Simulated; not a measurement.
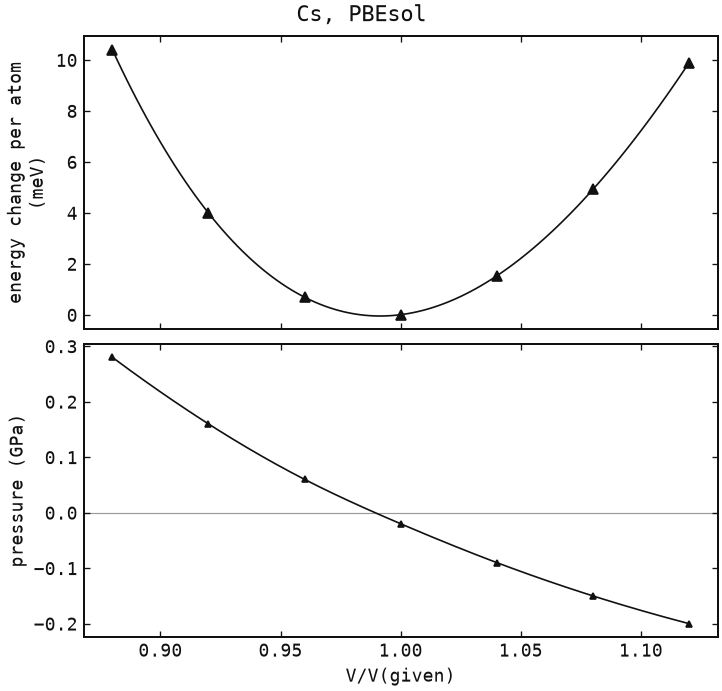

The picture above shows the energy change per atom and pressure against V/V(given) for Cs, space group P6_3/mmc (No. 194).

Cell as given: a = 5.385 Å, b = 5.385 Å, c = 8.794 Å, α = 90.00°, β = 90.00°, γ = 120.00°; 2 atoms.

How it was computed, with an electronic-structure code: plane-wave DFT, scalar-relativistic PAW made under PBE with cores redone for the functional, no dispersion; the given relaxed cell is scaled uniformly, energy at zero smearing counts from the unscaled cell, pressure at the given Fermi-Dirac smearing is positive in compression. Level: PBEsol, no spin polarisation.

wave cutoff 420 eV; smearing width 0.1 eV; k mesh 8×8×4.

V(given) is 110.45 Å³/atom.

**How stiff is the solid, and where is its volume at rest?**

A third-order Birch–Murnaghan fit gives V0 = 109.50 Å³/atom, B0 = 2.05 GPa and B′ = 3.2.

**How does the pressure vary with V/V(given)?**

It falls from 0.28 GPa at V/V(given) 0.88 to −0.20 GPa at 1.12, and changes sign near 0.99.

Timing: 7 timed runs behind this (PBEsol equation of state; inputs of 2 atoms) took 3.2 to 6.6 s of wall time each (median 3.7 s), on 2 threads (processor not recorded). The program was a development build.
